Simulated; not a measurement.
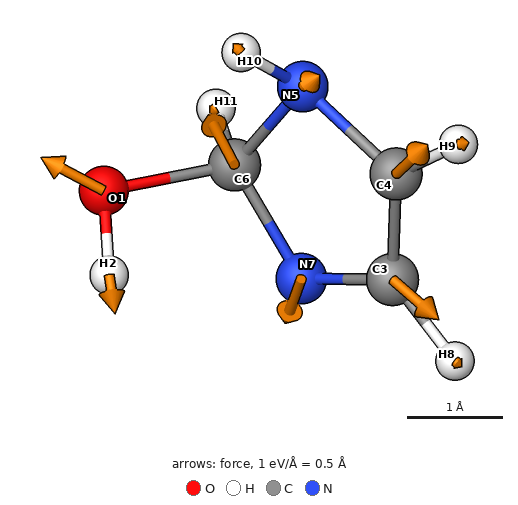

Starting geometry of C$_{3}$H$_{5}$N$_{2}$O (charge −1) with the computed forces as orange arrows. A ball-and-stick model, seen at a tilt.

The run prepares the start of a later molecular dynamics calculation, from a guessed geometry.

Method: RKS r2SCAN/6-31G. Settings: no spin polarisation; force threshold 0.02 eV/Å; at most 40 steps.

Question: Is this structure relaxed? If not, where do the atoms go?

Answer: It isn't relaxed: the largest force vector, on C6, is 2.13 eV/Å. The final displacements follow the starting forces only in part (cosine between the two patterns 0.39). The energy falls by 4.96 kcal/mol in 8 geometry steps. Largest force component: 2.1 eV/Å at the start, 0.012 eV/Å at the end. The largest move after the best rigid fit is that of H10, 0.14 Å. By element the largest moves are H 0.14 Å, O 0.11 Å, C 0.09 Å, N 0.09 Å. Near-neighbour distances that change, for instance: O1–C6 1.479 → 1.594 Å, C3–N7 1.355 → 1.399 Å, C6–N7 1.405 → 1.427 Å, C3–C4 1.351 → 1.372 Å. Among the angles between lasting bonds that change: H2–O1–C6 103.8° → 99.4°, N5–C6–H11 109.5° → 113.2°, O1–C6–N5 110.4° → 107.6°.

Limits of the set-up: the basis has no diffuse functions, which an anion needs.

Run time: the r2SCAN/6-31G relaxation behind this (11 atoms in its input) took 31 s on one thread of Intel Xeon at 2.7 GHz, with a peak memory of 0.15 GiB. The command was `dft run input.yaml --threads 1 --pin off --max-ram 2048MiB --backend cpu --events-out ev --progress --plain --runs-dir out`. The host was shared, and the program was a development build.
